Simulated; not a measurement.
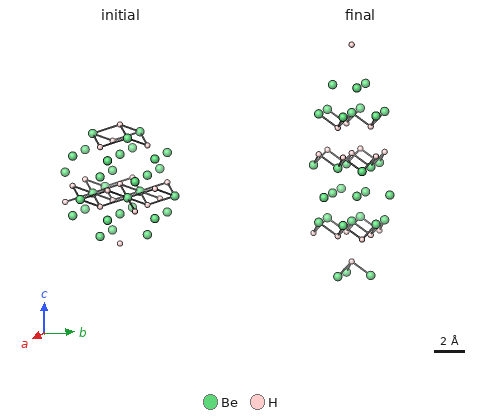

The structure of a crystal of Be₃H₂ (a generated structure, set up in P-3m1) (coarse preliminary run) before (left) and after (right) a relaxation, at one scale.

The picture is a ball-and-stick view of the atoms within 4.2 Å of the atom that moves most (axes of the cell of the calculation), seen slightly off an axis.

Theory: DFT PBE, scalar-relativistic, plane waves, PAW. Set-up: plane-wave cutoff 420 eV; k-point mesh 6 × 6 × 4; occupations gaussian; smearing width 0.1 eV; no spin polarisation; cell and atoms relaxed; force threshold 0.04 eV/Å; at most 70 steps.

> Summarise the run.

The largest moves relative to the cell, 1.53 Å, are those of H atoms. By element the largest moves are H 1.53 Å, Be 0.59 Å. The volume changes by −11.6 %, with a = b 3.289 → 2.291 Å (−30.3 %), c 4.028 → 7.334 Å (+82.1 %). Among the contacts that change: Be–H 2.014 → 3.050 Å, Be–H 2.014 → 1.599 Å. New near contacts form: Be–H (2.01 → 1.60 Å). The space group stays P-3m1 (No. 164). The energy falls by 643 meV per atom in 22 accepted moves (25 points after the start). The largest force component goes from 0.2 to 0.005 eV/Å. The pressure goes from −7.01 to 0.08 GPa. The SCF was repeated 3 times at an unchanged geometry on a basis and grid sized afresh for the cell, which shifted the energy by 50.7 meV per atom at most.

Limits of the set-up: the k-point mesh may be coarse for a cell with partly filled bands.

Time and hardware: the PBE cell relaxation behind this (5 atoms in its input) took 16 s of wall time on one thread of Intel Xeon Platinum 8488C (Sapphire Rapids), with a peak memory of 0.35 GiB. The command was `dft run input.yaml --threads 1 --pin off --max-ram 2048MiB --backend cpu --events-out ev --progress --plain --runs-dir out`. The host was shared, and the program was a development build.
